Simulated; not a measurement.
System: zincblende BAs, space group F-43m, 2 atoms in the primitive cell; at the first point, cubic a = 4.768 Å, relaxed at zero pressure beforehand. The cell is squeezed uniformly and kept in this structure, whether or not it stays the stable one. Computed with an electronic-structure code: PBEsol, all-electron LAPW, no spin polarisation, no spin-orbit coupling, 14×14×14 k mesh, Fermi-Dirac smearing of 0.05 eV.

**How will the gap change from 0 GPa to 269 GPa?**

The gap falls from 1.10 eV at 0 GPa to 0.45 eV at 269 GPa.

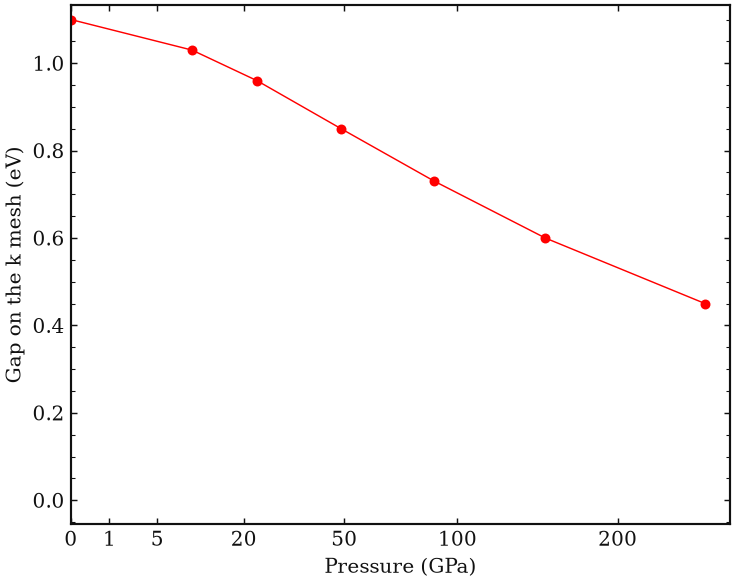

Smallest gap on the k mesh (the pressure axis goes as the square root).

| pressure | gap (eV) | V/V0 |
| --- | --- | --- |
| 0 GPa | 1.10 | 1.00 |
| 10 GPa | 1.03 | 0.94 |
| 23 GPa | 0.96 | 0.88 |
| 49 GPa | 0.85 | 0.80 |
| 88 GPa | 0.73 | 0.72 |
| 151 GPa | 0.60 | 0.64 |
| 269 GPa | 0.45 | 0.55 |

Spin-orbit coupling is left out, which matters for As. LDA, GGA and most meta-GGA functionals understate gaps.

Run times: 7 timed runs behind this (inputs of 2 atoms) needed 27 to 33 s of wall time each (median 27 s), on one thread of Arm Neoverse V1. The hosts were shared, so the times are rough. The program was a development build.
